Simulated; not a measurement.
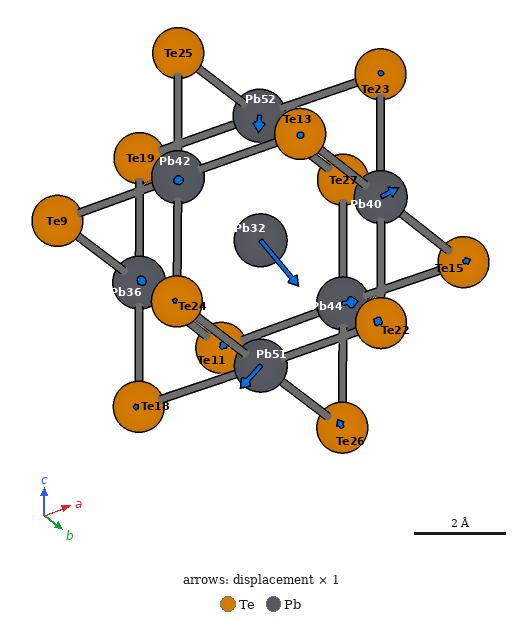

A relaxation of a defect cell of composition Te31Pb33 (cell charge +2). The starting structure is drawn; blue arrows show the displacements, at their true length.

The picture is a ball-and-stick view of the atoms within 5.0 Å of the atom that moves most (axes of the cell of the calculation (origin shifted)), seen from a free direction.

The calculation used DFT, PBEsol, PAW, plane waves. (plane-wave cutoff 420 eV; k-point mesh 1 × 1 × 1; mesh shifted by (0.25, 0.25, 0.25); no spin polarisation; atoms relaxed in a fixed cell; force threshold 0.03 eV/Å; at most 80 steps)

Question: Which element moves most?

Answer: Lead: up to 1.41 Å, against 0.56 Å for tellurium.

Question: What happened in the run?

Answer: After 13 geometry steps the energy has fallen by 0.673 eV per cell of the calculation. The largest force component goes from 0.2 to 0.012 eV/Å. The atom that moves furthest is Pb32 (1.41 Å along [1 1 −2]). Largest moves by element: Pb 1.41 Å, Te 0.56 Å. The cell doesn't change. Near-neighbour distances that change, for instance: Te22–Pb32 4.565 → 3.167 Å, Te26–Pb32 4.551 → 3.169 Å, Te22–Pb51 3.210 → 3.461 Å, Te26–Pb51 3.221 → 3.466 Å. New near contacts form, among them: Te22–Pb32 (4.57 → 3.17 Å), Te26–Pb32 (4.55 → 3.17 Å).

Limits of the set-up: the cell is charged, on a uniform background, and energies carry no finite-size correction.

Run time: the run behind this (64 atoms in its input, 3 SCF iterations) needed 16 s of wall time on one NVIDIA GB200 GPU, with 8 threads of Arm Neoverse V2. Command: `dft run in.yaml --threads 8 --pin off --max-ram 118750MiB --runs-dir r --events-out ev --progress --plain --backend cuda --devices 0, --max-vram 170GiB`. The host was shared, and the program was a development build.
